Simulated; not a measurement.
```
CELL_PARAMETERS angstrom
4.97741 0.00000 0.00000
-2.48870 4.31056 0.00000
0.00000 0.00000 4.55830
ATOMIC_POSITIONS crystal
Dy 0.33333 0.66667 0.75000
Dy 0.66667 0.33333 0.25000
Zn 0.00000 0.00000 0.25000
Zn 0.00000 0.00000 0.75000
```

Space group P6₃/mmc; a generated structure, not necessarily the stable one; computed without spin polarisation; no Hubbard U on the f states and no spin–orbit coupling.

The calculation used DFT PBE, scalar-relativistic, plane waves, PAW; 4f electrons in the core of a trivalent norm-conserving potential.

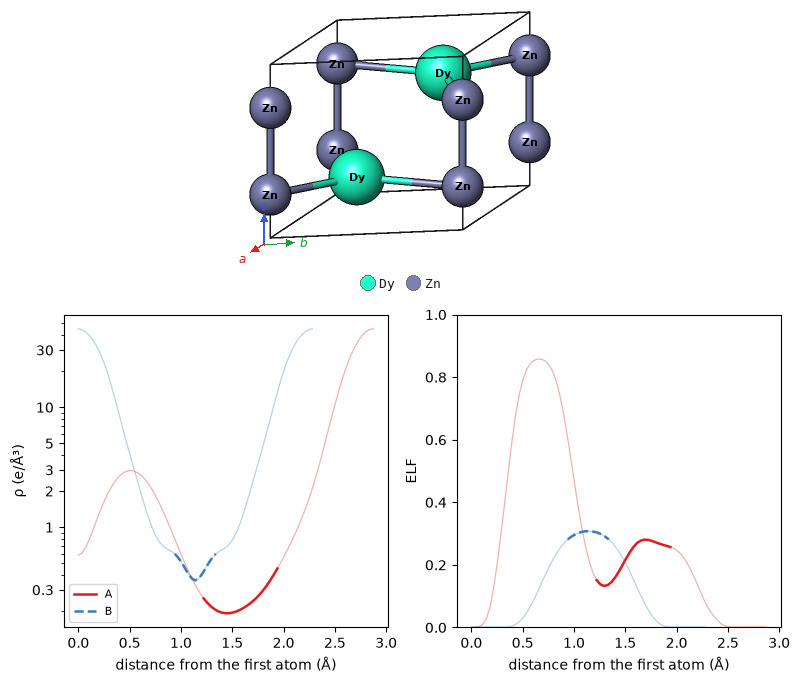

DyZn. Valence charge density (pseudo) and ELF along straight lines between neighbouring atoms. Thin, pale parts lie inside the atomic spheres. The structure is drawn too.

In a pseudopotential calculation such maps are meaningful between the atoms, not at the nuclei.

### Which curve belongs to which contact (Dy–Zn and Zn–Zn)? The first atom named is at distance zero.

Curve A: Dy–Zn (2.87 Å): ρ at the midpoint is about 0.19 e/Å³; the ELF is about 0.20 at the midpoint (no shared electron pair shows on this line). Curve B: Zn–Zn (2.28 Å): the density is about 0.36 e/Å³ at the midpoint; the ELF is about 0.30 at the midpoint.

Run time: the PBE cell relaxation behind this (4 atoms in its input) took 2.6 min of wall time on one thread of Arm Neoverse V1, with a peak memory of 0.63 GiB. Command: `dft run input.yaml --threads 1 --pin off --max-ram 2816MiB --backend cpu --events-out ev --progress --plain --runs-dir out`. The host was shared with other jobs. The program was a development build.
